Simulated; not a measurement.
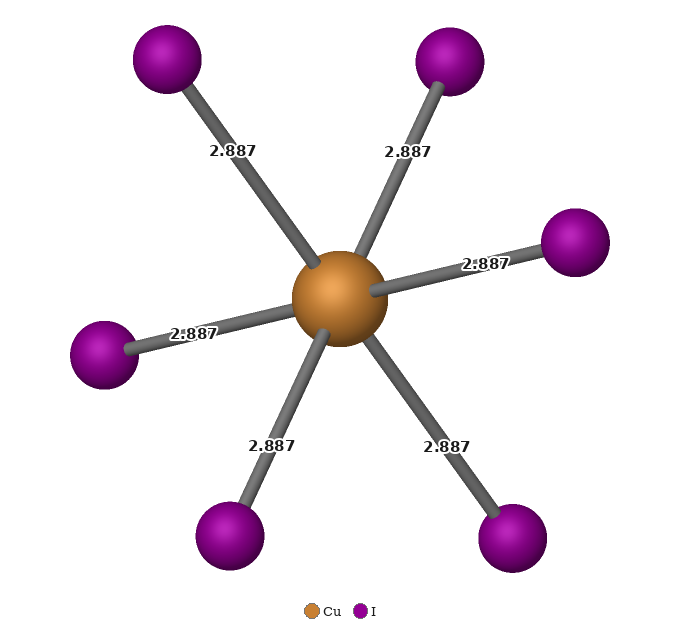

The surroundings of site Cu1 (at 0.000, 0.000, 0.000) in CuI in space group P6_3/mmc, with bond lengths in Å.

Origin of the cell: the end point of a relaxation with DFT, PBE, plane waves, PAW; the starting structure was generated, so it need not be a known form of this composition.

```
CELL_PARAMETERS angstrom
4.21122 0.00000 0.00000
-2.10561 3.64703 0.00000
0.00000 0.00000 6.22974
ATOMIC_POSITIONS crystal
Cu 0.00000 0.00000 0.00000
Cu 0.00000 0.00000 0.50000
I 0.33333 0.66667 0.25000
I 0.66667 0.33333 0.75000
```

Bond valence s = exp((R0 − d)/b), R0 fitted to published crystal structures with b = 0.37 Å; R0 in Å: Cu+–I 2.134.

Calculate the bond-valence sum of Cu1 from the bonds drawn.

Answer. 6 × 0.131 = 0.78 v.u., against a formal valence of 1: underbonded (bonds long for this ion) by 0.22.

And over the whole structure?

Answer.
```json
{"site": "Cu1", "x, y, z": "0.000, 0.000, 0.000", "formal valence": "+1", "bond-valence sum": "0.78", "difference": "-0.22"}
{"site": "I1", "x, y, z": "0.333, 0.667, 0.250", "formal valence": "−1", "bond-valence sum": "0.78", "difference": "-0.22"}
```

These sums include all anions within 5 Å. The global instability index (root mean square of the differences over all atoms) is 0.22 v.u.: above 0.2, which by the usual rule of thumb marks a strained structure, or a parameter that doesn't suit the bond. Cells relaxed with PBE tend to have slightly long bonds, which would lower such sums; a cell held at other lengths needn't follow.

Timing: a run of the PBE relaxation behind this (4 atoms in its input) took 45 s (wall time) on 2 threads of Intel Xeon at 2.5 GHz (Skylake/Cascade Lake), with a peak memory of 0.45 GiB. Command: `dft run input.yaml --threads 2 --pin off --max-ram 2211MiB --backend cpu --events-out ev --progress --plain --runs-dir out`. The host was shared, and the program was a development build.
